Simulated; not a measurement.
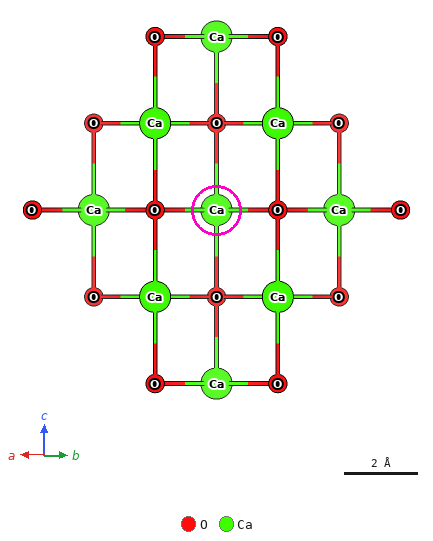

Perfect CaO. A ball-and-stick model of the atoms within 5.4 Å of one point, in a slice 5.0 Å thick across the line of sight, seen along [110].

The calculation used DFT, PBEsol, PAW, plane waves. Settings: plane-wave cutoff 420 eV; k-point mesh 1 × 1 × 1; mesh shifted by (0.25, 0.25, 0.25); collinear spin. Fermi-Dirac smearing of 0.01 eV. The axes drawn are those of the host's conventional cell.

A calcium atom is replaced by oxygen at the ringed place, in charge state 0. The supercell has 64 sites, and the atoms are relaxed at the host's cell.

### How do the neighbours respond?

In the host the Ca atom has 6 O at 2.38 Å; the O atom ends with 1 O at 1.36 Å. Of the host's atoms, an oxygen atom moves furthest from its site, by 0.17 Å. The O atom itself moves about 1.12 Å from where it was put, the exact value depending on how a shift of the host is counted. The cell's net moment is 2.00 μB.

The relaxed defect, seen from the same direction:

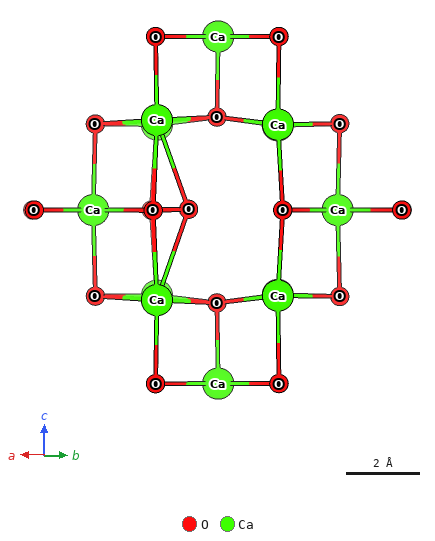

Run time: the PBEsol relaxation behind this (64 atoms in its input) took 12 s on one NVIDIA GB200 GPU, with 8 threads of Arm Neoverse V2. Launch command: `dft run in.yaml --threads 8 --pin off --max-ram 118750MiB --runs-dir r --events-out ev --progress --plain --backend cuda --devices 0, --max-vram 170GiB`. The machine was shared, and the program was a development build.
